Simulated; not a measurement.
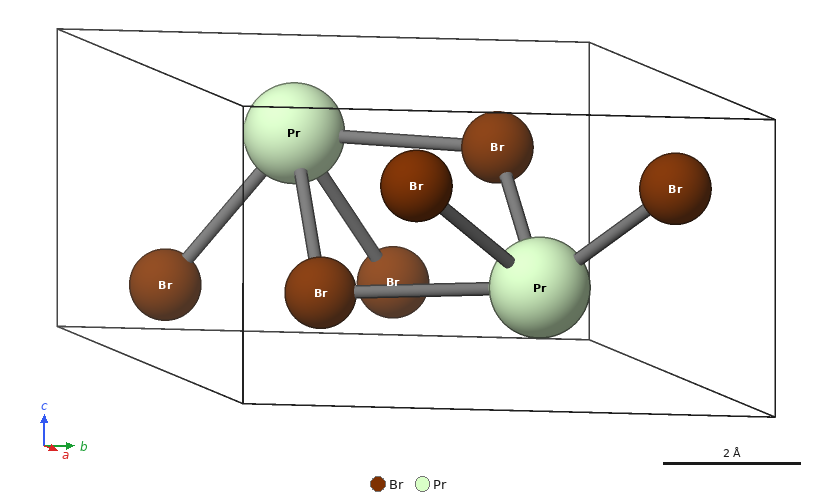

The figure gives a ball-and-stick picture of the atoms, viewed slightly off an axis. The simulation cell is drawn as a box.

```
CELL_PARAMETERS angstrom
3.95557 6.80882 0.00120
-3.97603 6.82063 0.00093
0.00015 0.00068 4.40618
ATOMIC_POSITIONS crystal
Br 0.29786 0.09915 0.22202
Br 0.93342 0.34911 0.73066
Br 0.63360 0.27386 0.29007
Br 0.70633 0.91519 0.68751
Br 0.10160 0.59576 0.20132
Br 0.42428 0.67920 0.74269
Pr 0.65332 0.67869 0.33096
Pr 0.32553 0.33170 0.74899
```

Electronic-structure method: DFT, PAW plane waves, RPBE. Parameters: a 420 eV plane-wave basis, 3×3×4 k-mesh, Fermi-Dirac smearing of 0.1 eV, no spin polarisation (a spin-restricted run, not always the ground state).

Question: What charge does Bader's analysis assign to each element?

Answer: Pr +1.82 to +1.85 e; Br -0.63 to -0.58 e.

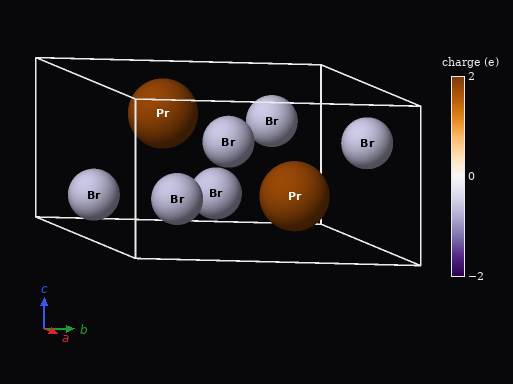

The atoms coloured by those charges.

About the cell: it is a known structure type with the cell strained and the atoms shaken on purpose, and it is unrelaxed. It went into a calculation with the program.

At this level of theory the cell isn't at rest (compressed, at 7 GPa and force components up to 3.0 eV/Å), so its distances can differ from those at equilibrium, the more so the softer the solid.

Run time: the run behind this (8 atoms in its input) needed 1.9 min (wall time) on one thread (processor not recorded). The program was a development build.
